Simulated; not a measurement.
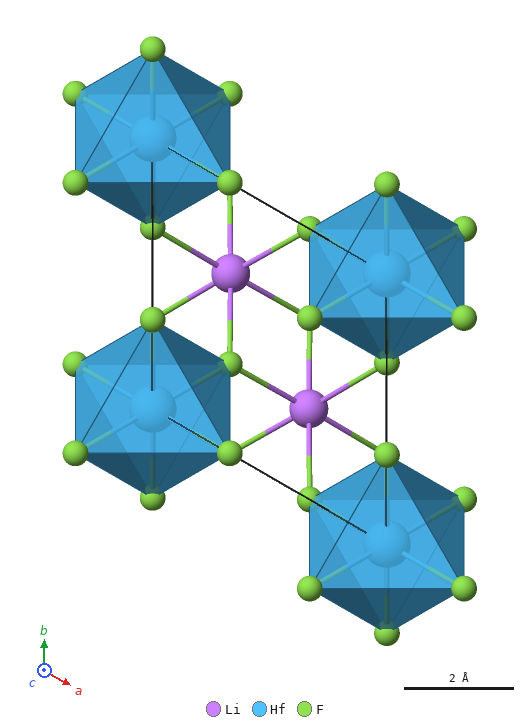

This polyhedral model is shown along the c axis. Lines trace the edges of the conventional unit cell. Some atoms of the next cells are drawn as well.

Cell parameters: a = 4.975 Å, b = 4.975 Å, c = 4.645 Å, α = 90.00°, β = 90.00°, γ = 120.00°.

The composition is Li₂HfF₆.

What does the coordination shell of F look like?

Answer. Two Li and one Hf (about 2.0 Å to Li, 2.0 Å to Hf).

Describe the coordination of Li.

Answer. Each Li has six F in an octahedral arrangement at about 2.0 Å.

Does the bonding give isolated units, chains, sheets or a framework?

Answer. With all bonds counted the structure is a three-dimensional framework. Leaving out the bonds to Li, what remains is separate HfF6 groups.

What are the polyhedra, and do they share corners, edges or faces?

Answer. The polyhedra are HfF6 octahedra; they share no atoms with one another.

The cell started as a measured structure from the Crystallography Open Database. Earlier steps of the study may have refined or changed the cell and positions. An electronic-structure calculation with the program was run on it.

Cost: the run behind this (36 atoms in its input) took 24 min of wall time on one thread of Intel Xeon at 2.7 GHz, with a peak memory of 2.1 GiB. Command: `dft run input.yaml --threads 1 --pin off --max-ram 3072MiB --backend cpu --events-out ev --progress --plain --runs-dir out`. The host was shared, and the program was a development build.
